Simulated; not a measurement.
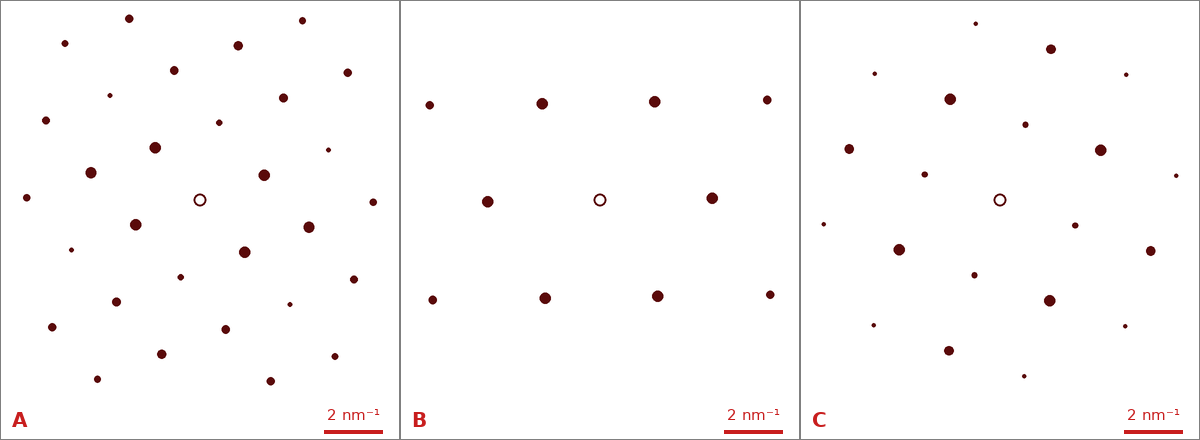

Kinematic zone-axis patterns, calculated for 300 keV electrons with B = 0.5 Å².

All three come from ThSb, space group F-43m (No. 216), a = 7.187 Å. Structure: the input geometry of an electronic-structure calculation (not necessarily at equilibrium); the starting structure was generated, so it need not be a known form of this composition.

```tsv
atom	site	symmetry	x	y	z
Th	4a	-43m	0.0000	0.0000	0.0000
Sb	4d	-43m	0.2500	0.2500	0.7500
```

### Assign the zone axes [001], [110], [111] to A, B and C.

A is [110]: centred rectangular net of -1 1 -1 at d = 4.15 Å and -1 1 1 at d = 4.15 Å, at 70.5°. B is [111]: hexagonal net of -2 2 0 at d = 2.54 Å and -2 0 2 at d = 2.54 Å, at 60.0°. C is [001]: square net of 2 0 0 at d = 3.59 Å and 0 2 0 at d = 3.59 Å, at 90.0°.

Time and hardware: the PBE single point behind this (2 atoms in its input) took 3.1 s of wall time on 4 threads (processor not recorded). The program was a development build.
